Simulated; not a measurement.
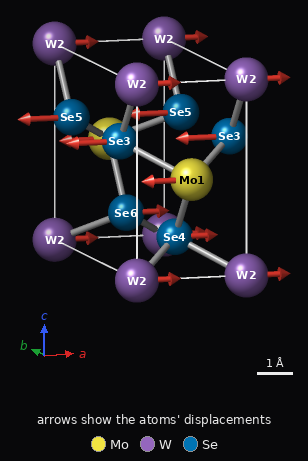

The lowest optical mode of a crystal of MoWSe4 (a generated structure), space group Pmm2 (No. 25), at the zone centre. The red arrows are the displacements of the atoms (eigenvector over the root of the mass), of arbitrary overall length and sign. A ball-and-stick model of the cell of the calculation, seen slightly off an axis.

The calculation used DFT PBE, scalar-relativistic, plane waves, PAW.

Input
```yaml
crystal:
  lattice:
    - [3.3212529788, 0.0, 0.0]
    - [0.0, 8.1544690101, 0.0]
    - [0.0, 0.0, 5.7533731006]
  atoms:
    - { symbol: Mo, position: [0.5, 0.0, 0.5009066385] }
    - { symbol: W, position: [0.0, 0.0, 0.9989976862] }
    - { symbol: Se, position: [0.0, 0.2052186782, 0.6665961896] }
    - { symbol: Se, position: [0.5, 0.2050622608, 0.166784648] }
    - { symbol: Se, position: [0.0, 0.7947813218, 0.6665961896] }
    - { symbol: Se, position: [0.5, 0.7949377392, 0.166784648] }
basis:
  ecutwfc: 420
kpoints:
  mp_grid: { grid: [8, 4, 6] }
hamiltonian:
  xc: pbe
scf:
  occupations: { method: fixed }
output:
  eigenvalues: true
phonons:
  method: dfpt
  dielectric: true
  rigid_motions: translations
  eigenvectors: true
  qmesh: [2, 1, 1]
  temperatures: { t_max: 1000, t_step: 100 }
  qpath:
    path:
      - [[0.0, 0.0, 0.0], [0.5, 0.0, 0.0], [0.5, 0.5, 0.0], [0.0, 0.5, 0.0], [0.0, 0.0, 0.0], [0.0, 0.0, 0.5], [0.5, 0.0, 0.5], [0.5, 0.5, 0.5], [0.0, 0.5, 0.5], [0.0, 0.0, 0.5]]
      - [[0.5, 0.0, 0.0], [0.5, 0.0, 0.5]]
      - [[0.0, 0.5, 0.0], [0.0, 0.5, 0.5]]
      - [[0.5, 0.5, 0.0], [0.5, 0.5, 0.5]]
    npoints: 8
```

Launched with:
```bash
dft run input.yaml --threads 4 --pin off --max-ram 8192MiB --backend cpu --events-out ev --progress --plain --runs-dir out
```

Frequencies are those without the non-analytic (LO–TO) term.

**Is this crystal at a minimum with respect to the drawn distortion?**

Yes: this softest mode has a real frequency, and so have all others here. That speaks for this wave vector alone: the rest of the zone isn't judged here. This is the B₁ mode at 12.4 meV, the lowest optical level, infrared- and Raman-active by symmetry. The Se (2g) and Mo sublattices move against the Se (2h) and W sublattices, along a; it mainly bends the Mo–Se, Se–W bonds; the kinetic energy is shared as Se 61 %, W 21 %, Mo 18 %. Its infrared intensity is 0.0014 (D/Å)²/amu.

Limits of the set-up: without a dispersion correction the spacing of layers or molecules that only dispersion holds together is unreliable.

Cost: the PBE phonon run behind this needed 5.8 min on 4 threads of Intel Xeon 6975P-C (Granite Rapids), with a peak memory of 3.7 GiB. The host was shared, and the program was a development build.
